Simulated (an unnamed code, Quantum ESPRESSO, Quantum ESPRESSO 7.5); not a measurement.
**1 layers of Pd in Na(100), on the host's sites: ballistic transmission**

How well does the junction conduct in the ballistic limit? It is: 1 layers of Pd in Na(100), on the host's sites.

Calculated with Quantum ESPRESSO 7.5; plane-wave DFT, PBE, GBRV ultrasoft pseudopotentials (cross-check by the unnamed code with PAW datasets).

### 1. Set-up

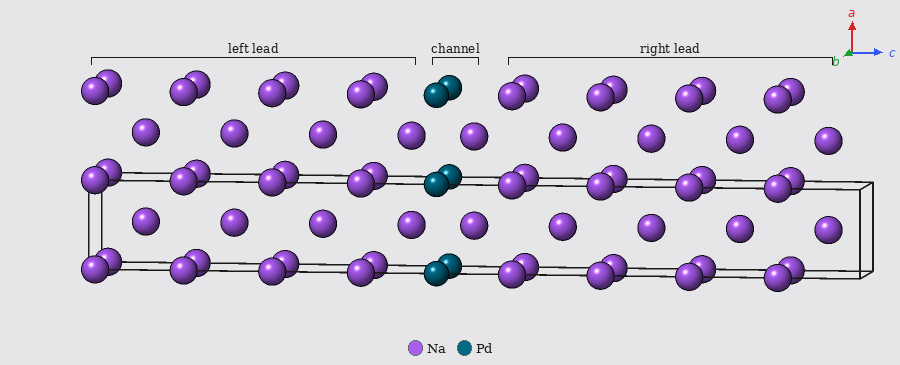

Start, viewed from the side, with the c axis across the page; sodium purple, palladium blue. 2×1×1 cells are drawn. Some periodic images of atoms are drawn too.

The cell holds 18 atoms: 17 Na and 1 Pd. Cell: a = 4.200 Å, b = 4.200 Å, c = 36.567 Å, α = 90.0°, β = 90.0°, γ = 90.0°. It derives from Na. Regions: left lead, 8 atoms (8 Na); channel, 2 atoms (1 Pd and 1 Na); right lead, 8 atoms (8 Na). The structure is stacked along c, and the current runs across the ab planes.

### 2. SCF with pw.x

One periodic cell holds a stretch of lead, the junction and more lead; the atoms stay as built.

The input, scf.in:

```
&control
  prefix = 'scf'
  outdir = './out'
  pseudo_dir = './pseudo'
  calculation = 'scf'
  tprnfor = .true.
/
&system
  ibrav = 0
  nat = 18
  ntyp = 2
  ecutwfc = 40
  ecutrho = 200
  occupations = 'smearing'
  smearing = 'mv'
  degauss = 0.01
/
&electrons
  conv_thr = 1e-07
  mixing_beta = 0.25
  electron_maxstep = 120
  mixing_mode = 'local-TF'
/
ATOMIC_SPECIES
  Na  22.9898  na_pbe_v1.5.uspp.F.UPF
  Pd  106.4200  pd_pbe_v1.4.uspp.F.UPF
CELL_PARAMETERS angstrom
  4.20000000000000 0.00000000000000 0.00000000000000
  0.00000000000000 4.20000000000000 0.00000000000000
  0.00000000000000 0.00000000000000 36.56682233560091
ATOMIC_POSITIONS crystal
  Na  0.000000000000 0.000000000000 0.000000000000
  Na  0.500000000000 0.500000000000 0.057429108297
  Na  0.000000000000 0.000000000000 0.114858216595
  Na  0.500000000000 0.500000000000 0.172287324892
  Na  0.000000000000 0.000000000000 0.229716433189
  Na  0.500000000000 0.500000000000 0.287145541487
  Na  0.000000000000 0.000000000000 0.344574649784
  Na  0.500000000000 0.500000000000 0.402003758081
  Pd  0.000000000000 0.000000000000 0.442570891703
  Na  0.500000000000 0.500000000000 0.483138025324
  Na  0.000000000000 0.000000000000 0.540567133621
  Na  0.500000000000 0.500000000000 0.597996241919
  Na  0.000000000000 0.000000000000 0.655425350216
  Na  0.500000000000 0.500000000000 0.712854458513
  Na  0.000000000000 0.000000000000 0.770283566811
  Na  0.500000000000 0.500000000000 0.827712675108
  Na  0.000000000000 0.000000000000 0.885141783405
  Na  0.500000000000 0.500000000000 0.942570891703
K_POINTS automatic
  6 6 1 0 0 0
```

Run with:

```sh
> OMP_NUM_THREADS=1 mpirun -n 4 pw.x -nk 2 -in scf.in > scf.out
```

Log:

```text
Program PWSCF v.7.5 starts
[citation notice left out]

     Parallel version (MPI & OpenMP), running on       4 processor cores
     Number of MPI processes:                 4
     Threads/MPI process:                     1

     MPI processes distributed on     1 nodes
[...]
Current dimensions of program PWSCF are:
     Max number of different atomic species (ntypx) = 10
     Max number of k-points (npk) =  40000
     Max angular momentum in pseudopotentials (lmaxx) =  4
     Message from routine setup:
     using ibrav=0 with symmetry is DISCOURAGED, use correct ibrav instead

     K-points division:     npool     =       2
     R & G space division:  proc/nbgrp/npool/nimage =       2
     Subspace diagonalization in iterative solution of the eigenvalue problem:
     a serial algorithm will be used

     Parallelization info
     --------------------
     sticks:   dense  smooth     PW     G-vecs:    dense   smooth      PW
     Min         498     396    120               103902    74316   12056
     Max         499     397    121               103917    74347   12079
     Sum         997     793    241               207819   148663   24135

     Using Slab Decomposition

     bravais-lattice index     =            0
     lattice parameter (alat)  =       7.9368  a.u.
     unit-cell volume          =    4352.9372 (a.u.)^3
     number of atoms/cell      =           18
     number of atomic types    =            2
     number of electrons       =       169.00
     number of Kohn-Sham states=          102
     kinetic-energy cutoff     =      40.0000  Ry
     charge density cutoff     =     200.0000  Ry
     scf convergence threshold =      1.0E-07
     mixing beta               =       0.2500
     number of iterations used =            8  local-TF  mixing
     Exchange-correlation=  SLA  PW   PBX  PBC
                           (   1   4   3   4   0   0   0)

     celldm(1)=   7.936850  celldm(2)=   0.000000  celldm(3)=   0.000000
     celldm(4)=   0.000000  celldm(5)=   0.000000  celldm(6)=   0.000000

     crystal axes: (cart. coord. in units of alat)
               a(1) = (   1.000000   0.000000   0.000000 )
               a(2) = (   0.000000   1.000000   0.000000 )
               a(3) = (   0.000000   0.000000   8.706386 )

     reciprocal axes: (cart. coord. in units 2 pi/alat)
               b(1) = (  1.000000  0.000000  0.000000 )
               b(2) = (  0.000000  1.000000  0.000000 )
               b(3) = (  0.000000  0.000000  0.114858 )

     PseudoPot. # 1 for Na read from file:
     ./pseudo/na_pbe_v1.5.uspp.F.UPF
     Pseudo is Ultrasoft, Zval =  9.0
     Generated by new atomic code, or converted to UPF format
     Using radial grid of  819 points,  5 beta functions with:
                l(1) =   0
                l(2) =   0
                l(3) =   1
                l(4) =   1
                l(5) =   2
     Q(r) pseudized with  8 coefficients,  rinner =    1.250   1.250   1.250
                                                       1.250   1.250

     PseudoPot. # 2 for Pd read from file:
     ./pseudo/pd_pbe_v1.4.uspp.F.UPF
     Pseudo is Ultrasoft + core correction, Zval = 16.0
     Generated by new atomic code, or converted to UPF format
     Using radial grid of  887 points,  6 beta functions with:
                l(1) =   0
                l(2) =   0
                l(3) =   1
                l(4) =   1
                l(5) =   2
                l(6) =   2
     Q(r) pseudized with  8 coefficients,  rinner =    1.130   1.130   1.130
                                                       1.130   1.130

     atomic species   valence    mass     pseudopotential
     Na                9.00    22.98980     Na( 1.00)
     Pd               16.00   106.42000     Pd( 1.00)

      8 Sym. Ops. (no inversion) found

   Cartesian axes

     site n.     atom                  positions (alat units)
         1        Na     tau(   1) = (   0.0000000   0.0000000   0.0000000  )
         2        Na     tau(   2) = (   0.5000000   0.5000000   0.5000000  )
         3        Na     tau(   3) = (   0.0000000   0.0000000   1.0000000  )
         4        Na     tau(   4) = (   0.5000000   0.5000000   1.5000000  )
         5        Na     tau(   5) = (   0.0000000   0.0000000   2.0000000  )
         6        Na     tau(   6) = (   0.5000000   0.5000000   2.5000000  )
         7        Na     tau(   7) = (   0.0000000   0.0000000   3.0000000  )
         8        Na     tau(   8) = (   0.5000000   0.5000000   3.5000000  )
         9        Pd     tau(   9) = (   0.0000000   0.0000000   3.8531931  )
        10        Na     tau(  10) = (   0.5000000   0.5000000   4.2063863  )
        11        Na     tau(  11) = (   0.0000000   0.0000000   4.7063863  )
        12        Na     tau(  12) = (   0.5000000   0.5000000   5.2063863  )
        13        Na     tau(  13) = (   0.0000000   0.0000000   5.7063863  )
        14        Na     tau(  14) = (   0.5000000   0.5000000   6.2063863  )
        15        Na     tau(  15) = (   0.0000000   0.0000000   6.7063863  )
        16        Na     tau(  16) = (   0.5000000   0.5000000   7.2063863  )
        17        Na     tau(  17) = (   0.0000000   0.0000000   7.7063863  )
        18        Na     tau(  18) = (   0.5000000   0.5000000   8.2063863  )

     number of k points=    10  Marzari-Vanderbilt smearing, width (Ry)=  0.0100
                       cart. coord. in units 2pi/alat
        k(    1) = (   0.0000000   0.0000000   0.0000000), wk =   0.0555556
        k(    2) = (   0.0000000   0.1666667   0.0000000), wk =   0.2222222
        k(    3) = (   0.0000000   0.3333333   0.0000000), wk =   0.2222222
        k(    4) = (   0.0000000  -0.5000000   0.0000000), wk =   0.1111111
        k(    5) = (   0.1666667   0.1666667   0.0000000), wk =   0.2222222
        k(    6) = (   0.1666667   0.3333333   0.0000000), wk =   0.4444444
        k(    7) = (   0.1666667  -0.5000000   0.0000000), wk =   0.2222222
        k(    8) = (   0.3333333   0.3333333   0.0000000), wk =   0.2222222
        k(    9) = (   0.3333333  -0.5000000   0.0000000), wk =   0.2222222
        k(   10) = (  -0.5000000  -0.5000000   0.0000000), wk =   0.0555556

     Dense  grid:   207819 G-vectors     FFT dimensions: (  36,  36, 320)

     Smooth grid:   148663 G-vectors     FFT dimensions: (  32,  32, 288)

     Estimated max dynamical RAM per process >     370.54 MB

     Estimated total dynamical RAM >       1.40 GB

     Initial potential from superposition of free atoms

     starting charge     168.3931, renormalised to     169.0000

[...]
-23.0125 -23.0124 -23.0124 -23.0020 -23.0020 -23.0020 -23.0020 -22.9848
   -22.9848 -22.5553 -22.4766 -22.4658 -22.4658 -22.4566 -22.4566  -1.4074
    -1.3002  -1.2706  -0.9745  -0.9042  -0.4243  -0.3062   0.2591   0.5032
     0.5041   0.6511   0.8462   0.8462   0.9178   1.4984   1.5013   2.6828
     2.7130   4.0466   4.1174   5.5391   5.6519   6.4432   6.5295   6.6756
     6.8041   6.8043   6.8909   6.8967   6.8968   6.9179

          k = 0.0000 0.1667 0.0000 ( 18546 PWs)   bands (ev):

   -51.1323 -51.1323 -51.1251 -51.1251 -51.1132 -51.1119 -51.1119 -51.1100
   -51.1098 -51.1084 -51.1084 -51.0984 -51.0984 -51.0773 -51.0772 -50.5626
   -50.5565 -46.6668 -46.6469 -46.6467 -23.0603 -23.0603 -23.0590 -23.0590
   -23.0555 -23.0555 -23.0474 -23.0473 -23.0453 -23.0451 -23.0449 -23.0447
   -23.0437 -23.0437 -23.0403 -23.0402 -23.0393 -23.0359 -23.0356 -23.0355
   -23.0329 -23.0328 -23.0328 -23.0311 -23.0310 -23.0308 -23.0296 -23.0257
   -23.0254 -23.0242 -23.0214 -23.0210 -23.0202 -23.0142 -23.0139 -23.0135
   -23.0135 -23.0131 -23.0128 -23.0032 -23.0032 -23.0021 -23.0021 -22.9846
   -22.9845 -22.5551 -22.4765 -22.4672 -22.4657 -22.4578 -22.4565  -1.1617
    -1.0549  -1.0273  -0.7306  -0.6643  -0.1849  -0.0763   0.4188   0.5647
     0.6322   0.7751   0.8504   0.8717   0.8821   1.7071   1.7581   2.9165
     2.9176   4.1958   4.2074   4.4085   4.4976   4.7966   4.9785   5.0498
     5.4884   5.5149   5.8672   5.9292   6.1899   6.2996

          k = 0.0000 0.3333 0.0000 ( 18572 PWs)   bands (ev):

   -51.1322 -51.1322 -51.1251 -51.1251 -51.1129 -51.1118 -51.1118 -51.1096
   -51.1096 -51.1087 -51.1087 -51.0984 -51.0984 -51.0772 -51.0772 -50.5626
   -50.5564 -46.6668 -46.6473 -46.6466 -23.0628 -23.0628 -23.0625 -23.0625
   -23.0530 -23.0529 -23.0494 -23.0493 -23.0485 -23.0478 -23.0468 -23.0465
   -23.0437 -23.0437 -23.0426 -23.0424 -23.0381 -23.0363 -23.0360 -23.0338
   -23.0329 -23.0325 -23.0317 -23.0312 -23.0311 -23.0306 -23.0298 -23.0260
   -23.0257 -23.0242 -23.0242 -23.0206 -23.0201 -23.0159 -23.0159 -23.0137
   -23.0135 -23.0132 -23.0131 -23.0055 -23.0054 -23.0023 -23.0023 -22.9841
   -22.9841 -22.5547 -22.4763 -22.4701 -22.4656 -22.4602 -22.4563  -0.4469
    -0.3399  -0.3057  -0.0251   0.0361   0.4346   0.4571   0.6572   0.7781
     0.7836   0.7872   0.8590   1.3617   1.5027   2.3273   2.4185   2.4511
     2.5063   2.6061   2.8457   2.9173   3.2903   3.4465   3.7473   3.8079
     4.1898   4.3220   5.0169   5.0556   5.1412   5.3610

          k = 0.0000-0.5000 0.0000 ( 18552 PWs)   bands (ev):

   -51.1322 -51.1321 -51.1251 -51.1251 -51.1128 -51.1118 -51.1118 -51.1093
   -51.1093 -51.1090 -51.1090 -51.0985 -51.0984 -51.0772 -51.0772 -50.5626
   -50.5564 -46.6668 -46.6475 -46.6466 -23.0643 -23.0643 -23.0639 -23.0639
   -23.0514 -23.0514 -23.0513 -23.0508 -23.0495 -23.0488 -23.0476 -23.0470
   -23.0441 -23.0441 -23.0437 -23.0434 -23.0389 -23.0377 -23.0344 -23.0334
   -23.0326 -23.0321 -23.0315 -23.0315 -23.0287 -23.0286 -23.0285 -23.0284
   -23.0284 -23.0246 -23.0246 -23.0204 -23.0201 -23.0173 -23.0173 -23.0135
   -23.0133 -23.0133 -23.0131 -23.0065 -23.0065 -23.0024 -23.0023 -22.9839
   -22.9839 -22.5545 -22.4761 -22.4715 -22.4655 -22.4615 -22.4562   0.2289
     0.4170   0.6002   0.7414   0.7923   0.8099   0.8633   0.8837   0.9035
     0.9637   1.0777   1.2356   1.2848   1.3093   1.4490   1.7523   1.8120
     1.8320   1.8857   2.4176   2.5582   2.6268   2.6537   3.5504   3.5542
     3.6105   3.8593   4.7183   4.7400   4.7852   5.0411

          k = 0.1667 0.1667 0.0000 ( 18595 PWs)   bands (ev):

   -51.1323 -51.1323 -51.1251 -51.1251 -51.1131 -51.1118 -51.1118 -51.1099
   -51.1097 -51.1085 -51.1085 -51.0984 -51.0984 -51.0772 -51.0772 -50.5626
   -50.5564 -46.6668 -46.6469 -46.6469 -23.0605 -23.0605 -23.0586 -23.0586
   -23.0578 -23.0578 -23.0470 -23.0469 -23.0453 -23.0452 -23.0452 -23.0449
   -23.0444 -23.0444 -23.0441 -23.0395 -23.0388 -23.0385 -23.0359 -23.0349
   -23.0348 -23.0332 -23.0320 -23.0315 -23.0311 -23.0302 -23.0302 -23.0265
   -23.0251 -23.0244 -23.0221 -23.0202 -23.0201 -23.0146 -23.0145 -23.0140
   -23.0139 -23.0129 -23.0127 -23.0034 -23.0033 -23.0031 -23.0030 -22.9844
   -22.9844 -22.5549 -22.4764 -22.4672 -22.4670 -22.4577 -22.4577  -0.9177
    -0.8112  -0.7853  -0.4877  -0.4264   0.0536   0.1457   0.5400   0.6126
     0.6949   0.7837   0.8203   0.9425   1.0782   1.9203   2.0039   3.1234
     3.1470   4.3900   4.3927   4.4148   4.5003   4.6122   4.8457   4.9012
     4.9620   5.0011   5.4181   5.4569   5.5096   5.6727

          k = 0.1667 0.3333 0.0000 ( 18610 PWs)   bands (ev):

   -51.1322 -51.1322 -51.1251 -51.1251 -51.1129 -51.1118 -51.1118 -51.1095
   -51.1095 -51.1087 -51.1087 -51.0984 -51.0984 -51.0772 -51.0772 -50.5626
   -50.5564 -46.6668 -46.6473 -46.6469 -23.0621 -23.0621 -23.0617 -23.0617
   -23.0561 -23.0561 -23.0497 -23.0496 -23.0478 -23.0471 -23.0461 -23.0460
   -23.0449 -23.0437 -23.0431 -23.0420 -23.0403 -23.0372 -23.0363 -23.0359
   -23.0351 -23.0348 -23.0340 -23.0318 -23.0307 -23.0300 -23.0293 -23.0261
   -23.0259 -23.0231 -23.0231 -23.0215 -23.0200 -23.0154 -23.0154 -23.0145
   -23.0145 -23.0135 -23.0135 -23.0054 -23.0054 -23.0033 -23.0033 -22.9842
   -22.9841 -22.5546 -22.4762 -22.4699 -22.4669 -22.4602 -22.4575  -0.2108
    -0.1025  -0.0686   0.2112   0.2533   0.5559   0.5873   0.6804   0.7671
     0.7826   0.9043   0.9818   1.5793   1.7382   2.5416   2.6415   2.6867
     2.7280   2.8287   3.0658   3.1402   3.5234   3.6786   3.9422   4.0153
     4.4039   4.5278   5.0863   5.1189   5.3387   5.3670

[...]
the Fermi energy is     1.8388 ev

!    total energy              =   -1819.54690533 Ry
     estimated scf accuracy    <       0.00000003 Ry
     smearing contrib. (-TS)   =      -0.00019289 Ry
     internal energy E=F+TS    =   -1819.54671244 Ry

     The total energy is F=E-TS. E is the sum of the following terms:
     one-electron contribution =   -1907.34277868 Ry
     hartree contribution      =     966.92357620 Ry
     xc contribution           =    -274.64508867 Ry
     ewald contribution        =    -604.48242129 Ry

     convergence has been achieved in  35 iterations

     negative rho (up, down):  7.555E-02 0.000E+00

     Forces acting on atoms (cartesian axes, Ry/au):

     atom    1 type  1   force =     0.00000000    0.00000000   -0.00000286
     atom    2 type  1   force =     0.00000000    0.00000000    0.00015409
     atom    3 type  1   force =     0.00000000    0.00000000   -0.00009737
     atom    4 type  1   force =     0.00000000    0.00000000   -0.00025295
     atom    5 type  1   force =     0.00000000    0.00000000   -0.00017662
     atom    6 type  1   force =     0.00000000    0.00000000   -0.00067940
     atom    7 type  1   force =     0.00000000    0.00000000    0.00780423
     atom    8 type  1   force =     0.00000000    0.00000000    0.00538658
     atom    9 type  2   force =     0.00000000    0.00000000    0.00001610
     atom   10 type  1   force =     0.00000000    0.00000000   -0.00538306
     atom   11 type  1   force =     0.00000000    0.00000000   -0.00780401
     atom   12 type  1   force =     0.00000000    0.00000000    0.00067341
     atom   13 type  1   force =     0.00000000    0.00000000    0.00017267
     atom   14 type  1   force =     0.00000000    0.00000000    0.00025136
     atom   15 type  1   force =     0.00000000    0.00000000    0.00009677
     atom   16 type  1   force =     0.00000000    0.00000000   -0.00015447
     atom   17 type  1   force =     0.00000000    0.00000000   -0.00000214
     atom   18 type  1   force =     0.00000000    0.00000000   -0.00000233

     Total force =     0.013453     Total SCF correction =     0.000359

[...]
=------------------------------------------------------------------------------=
   JOB DONE.
=------------------------------------------------------------------------------=
```

Elapsed: 5.2 min, on 4 MPI ranks of Arm Neoverse V2, shared host; peak memory 1.5 GiB; 21 min of CPU time.

This step gave:

| Property | Result |
| --- | --- |
| free energy | -24756.1968 eV |
| Fermi energy | 1.839 eV |

The program's own clock; routines nest. Time by routine:

| routine | wall time (s) | calls |
| --- | --- | --- |
| PWSCF | 312.8 | 1 |
| electrons | 307.4 | 1 |
| c_bands | 257 | 35 |
| cegterg | 238.8 | 175 |
| h_psi | 119.5 | 697 |
| fftw | 64.95 | 96676 |
| vloc_psi | 60.97 | 697 |
| calbec | 42.43 | 892 |
| sum_band | 36.7 | 35 |
| h_psi:calbec | 28.39 | 697 |
| add_vuspsi | 28.24 | 697 |
| s_psi | 28.17 | 697 |
| newd | 8.31 | 36 |
| cdiaghg | 6.9 | 692 |

The run needed 35 iterations to bring the estimated error under 1e-07 Ry; the largest force on any atom, held or free, is 0.20 eV/Å.

[end of part 1 of 4]

[Logs are printed without paths, hosts, clocks, repeated set-up lines and the standing remarks that a program may print on its own settings, such as how far it seeks lower states.]

[Hosts, paths, dates, database ids (printed as entryN), source tags and the programs' standing remarks are cut or masked in the printed files.]

[Maps of the electrostatic potential energy from the unnamed code leave out the sawtooth potential of an applied field or a dipole correction, so their vacuum need not be flat; planar profiles and work functions include it.]
